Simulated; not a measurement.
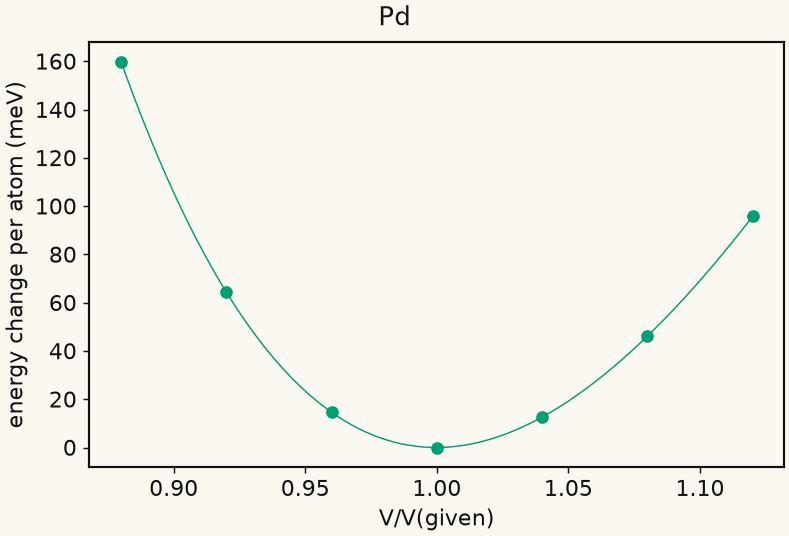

Computed with an electronic-structure code: plane-wave DFT, scalar-relativistic PAW made under PBE with cores redone for the functional, no dispersion; the given relaxed cell is scaled uniformly, energy at zero smearing counts from the unscaled cell, pressure at the given Fermi-Dirac smearing is positive in compression. Level: r2SCAN, spin-polarised. The state reached is without moments.

- wave cutoff: 500 eV
- smearing width: 0.05 eV
- k mesh: 16×16×16

Cell as given: a = 2.694 Å, b = 2.694 Å, c = 2.694 Å, α = 109.47°, β = 109.47°, γ = 109.47°; 1 atom.

**Figure.** Energy change per atom against V/V(given) for Pd, space group Im-3m (No. 229).

V(given) is 15.05 Å³/atom.

A third-order Birch–Murnaghan fit gives V0 = 15.04 Å³/atom, B0 = 180 GPa and B′ = 5.5. The energy change per atom is 160 meV at V/V(given) 0.88 and 96 meV at 1.12; the lowest computed point is at V/V(given) 1.00 (0 meV), and no other minimum shows.

Note: search for a lower magnetic state is off.

One of the inputs:
```
crystal:
  lattice:
    - [-1.5342026582, 1.5342026582, 1.5342026582]
    - [1.5342026582, -1.5342026582, 1.5342026582]
    - [1.5342026582, 1.5342026582, -1.5342026582]
  atoms:
    - { symbol: Pd, position: [0.0, 0.0, 0.0], spin: 0.5 }
hamiltonian:
  xc: r2scan
  pseudopotentials:
    kind: paw
    paw:
      Pd: "pseudopotentials/Pd.paw"
basis:
  ecutwfc: 500
  fft_grid_basis: typed
kpoints:
  mp_grid: { grid: [16, 16, 16], shift: [0, 0, 0] }
magnetization:
  spin_polarized: true
scf:
  occupations: { method: fermi_dirac, width: 0.05 }
  lower_state_search: "off"
output:
  stress: true
```

Run as:
```bash
dft run input.yaml --threads 1 --pin off --max-ram 3584MiB --backend cpu --events-out ev --progress --plain --runs-dir out
```

Cost: 7 timed runs behind this (r2SCAN equation of state) needed 21 to 49 s of wall time each (median 28 s), on one thread of Intel Xeon Platinum 8259CL (Skylake/Cascade Lake). The hosts were shared, so the times are rough. The program was a development build.
